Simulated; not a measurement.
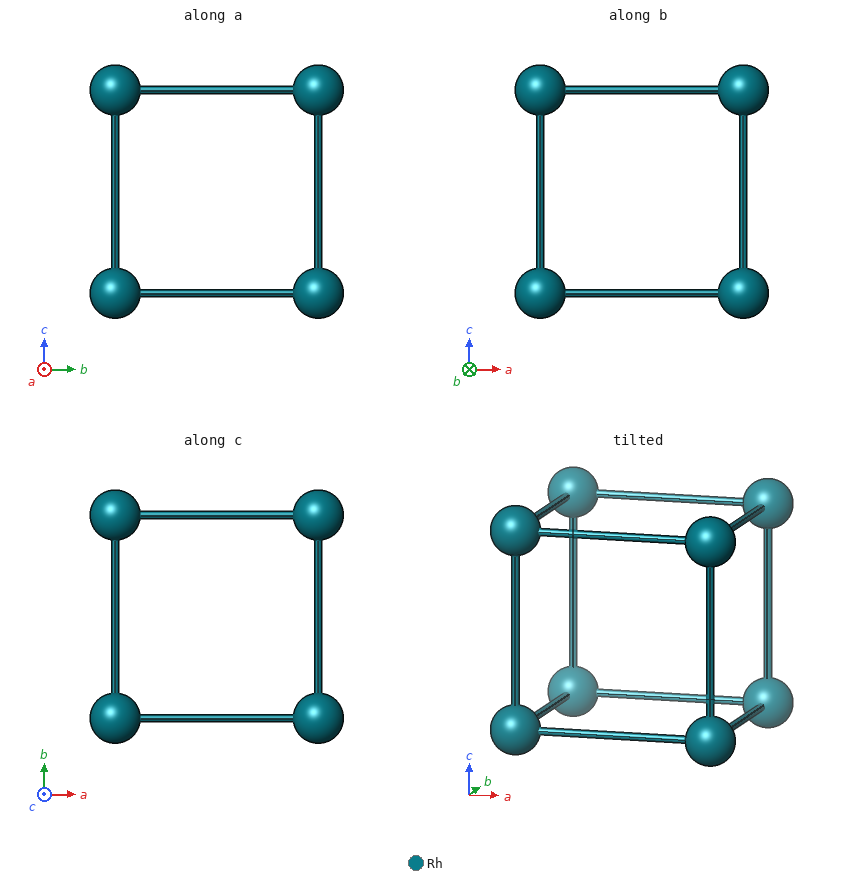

Crystal structure, ball-and-stick style, seen along the a axis, along the b axis, along the c axis and slightly off an axis. The outline marks the conventional unit cell.

Lattice parameters: a = 2.5971 Å, b = 2.5971 Å, c = 2.5971 Å, α = 90.000°, β = 90.000°, γ = 90.000°.

Q: Record the structure as a CIF in P1 with every atom of the cell.

A:
```cif
data_structure
_symmetry_space_group_name_H-M 'P 1'
_symmetry_Int_Tables_number 1
_cell_length_a 2.5971
_cell_length_b 2.5971
_cell_length_c 2.5971
_cell_angle_alpha 90.000
_cell_angle_beta 90.000
_cell_angle_gamma 90.000
_cell_volume 17.52
loop_
_atom_site_label
_atom_site_type_symbol
_atom_site_fract_x
_atom_site_fract_y
_atom_site_fract_z
_atom_site_occupancy
Rh1 Rh 0.0000 0.0000 0.0000 1
```

The cell started as a structure type filled with this element by a generator (whether the element takes this form wasn't checked). Earlier steps of the study may have refined or changed the cell and positions. It was the input of a calculation with the program.

At this level of theory the cell isn't at rest (stretched, at -18 GPa), so its distances can differ from those at equilibrium, the more so the softer the solid.

Cost: the PBEsol equation of state behind this took 0.84 s of wall time on 2 threads of Arm Neoverse V2. Command: `dft run input.yaml --threads 2 --pin off --max-ram 5120MiB --backend cpu --events-out ev --progress --plain --runs-dir out`. The host was shared, so the time is rough. The program was a development build.
